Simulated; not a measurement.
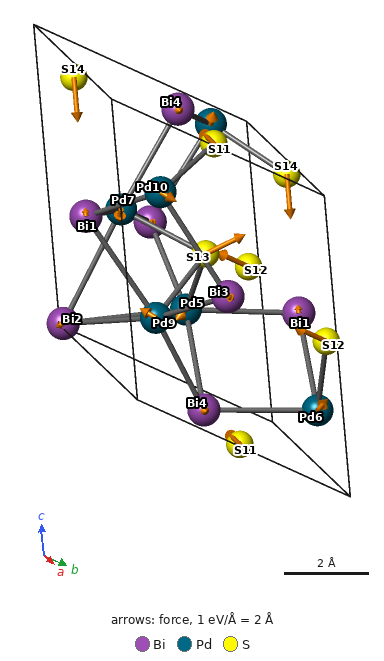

Starting geometry of crystalline Bi$_{2}$Pd$_{3}$S$_{2}$ (a generated structure, set up in I2_13) with the computed forces as orange arrows. Style: ball-and-stick. Shown: the cell of the calculation, slightly off an axis.

The start is a swapped structure.

The calculation used DFT, PAW plane waves, r2SCAN. Settings: plane-wave cutoff 500 eV; k-point mesh 5 × 5 × 5; occupations gaussian; smearing width 0.032 eV; no spin polarisation; atoms relaxed in a fixed cell; at most 80 steps.

> Is this structure relaxed? If not, where do the atoms go?

It isn't relaxed: the largest force vector, on S atoms, is 0.55 eV/Å. The final displacements follow the starting forces only in part (cosine between the two patterns 0.84). Over 3 geometry steps the energy falls by 5.8 meV per atom. Largest force component: 0.32 eV/Å at the start, 0.0037 eV/Å at the end. The largest moves, 0.048 Å, are those of Pd atoms. Largest moves by element: Pd 0.048 Å, S 0.038 Å, Bi 0.035 Å. The cell doesn't change. Near-neighbour distances that change, for instance: Bi–Pd 2.751 → 2.778 Å, Pd–S 2.314 → 2.336 Å, Bi–Pd 3.096 → 3.088 Å. Bond angles that change, for instance: S–Pd–S 175.5° → 178.9°, Bi–Pd–Bi 102.4° → 99.7°, Pd–S–Pd 87.1° → 84.8°. The space group stays I2_13 (No. 199).

Cost: the run behind this (14 atoms in its input) took 8.9 min of wall time on 2 threads of Arm Neoverse N1. Launch command: `dft run input.yaml --threads 2 --pin off --max-ram 3584MiB --backend cpu --events-out ev --progress --plain --runs-dir out`. The host was shared with other jobs. The program was a development build.
